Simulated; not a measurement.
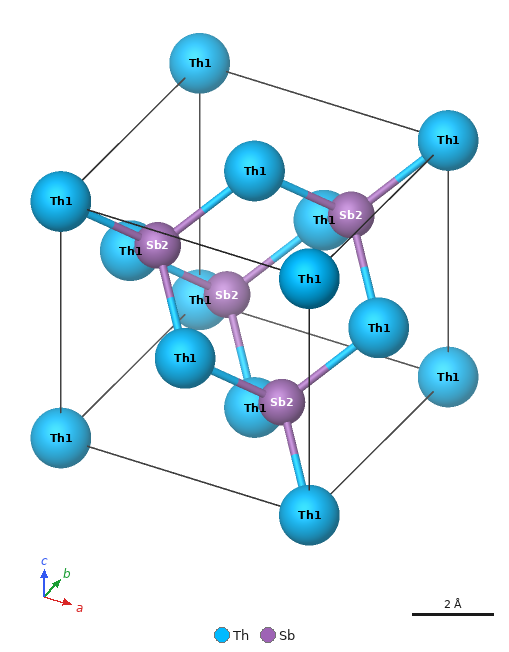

Reference structure: a crystal of ThSb (built on the zincblende type). A ball-and-stick model of the conventional cell (4 times the calculation's cell), seen from a free direction. Lengths and directions refer to the drawn axes.

Theory: DFT PBE, scalar-relativistic, plane waves, PAW. (plane-wave cutoff 420 eV; k-point mesh 8 × 8 × 8; occupations gaussian; smearing width 0.05 eV; no spin polarisation)

Now this is done to it. All lengths are scaled by −0.7 % (volume −2.2 %), the atoms keeping their fractional coordinates. No relaxation follows.

### Predict the response.

Energy change: +2.6 meV per atom. Pressure: −0.1 GPa before, 1.0 GPa after. All forces vanish by symmetry. Both are metals. Near-neighbour distances before and after: Sb–Th 3.069 → 3.046 Å. The space group stays F-43m (No. 216).

Timing: of two timed runs behind this (PBE single point; inputs of 2 atoms), the shorter took 2.9 s of wall time and the longer 3 s, on 2 threads of Arm Neoverse V1. The hosts were shared, so the times are rough. The program was a development build.
